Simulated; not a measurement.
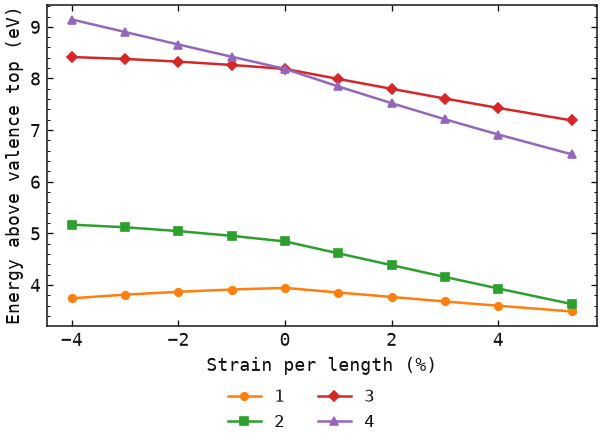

Lowest conduction level at each named k point, counted from the valence-band top at Γ. The curves are numbered.

System: zincblende AlN, space group F-43m (No. 216), 2 atoms in the primitive cell, relaxed with r2SCAN; unstrained, cubic a = 4.370 Å. The cell is strained biaxially in the (111) plane; the length along [111] and the atoms are relaxed again with r2SCAN. Points keep the names of the unstrained cell; those that the strain makes unlike carry their directions on the cubic axes x, y, z. Level of theory: r2SCAN, built-in PAW set, no spin polarisation, no spin-orbit coupling, 10×10×10 k mesh, 500 eV cutoff, fixed occupations.

### Which curve belongs to which k point: L [111], L [1−1−1]/[1−11]/[11−1], X and Γ?

1 is X; 2 is Γ; 3 is L [1−1−1]/[1−11]/[11−1]; 4 is L [111]. X goes from 3.74 through a maximum of 3.94 eV near 0 % to 3.48 eV, Γ falls by 1.54 eV, L [111] falls by 2.61 eV and L [1−1−1]/[1−11]/[11−1] falls by 1.22 eV.

### Which of these conduction levels is lowest, and does that change?

The lowest is the one at X, over the whole range, so among these points the gap stays indirect.

The strain splits the threefold valence top at Γ, and levels count from its highest part. The PAW data sets were made with another functional. LDA, GGA and most meta-GGA functionals understate gaps. The usual form of AlN is wurtzite.

Timing: 10 timed runs behind this (r2SCAN single point; inputs of 2 atoms) took 1.6 to 2.4 s of wall time each (median 2.1 s), on 2 to 4 threads of AMD EPYC 7R13 (Zen 3), where recorded. Launch command of the longest: `dft run input.yaml --threads 2 --pin off --max-ram 29491MiB --backend cpu --events-out ev --progress --plain --runs-dir out`. Some hosts were shared, and the program was a development build.
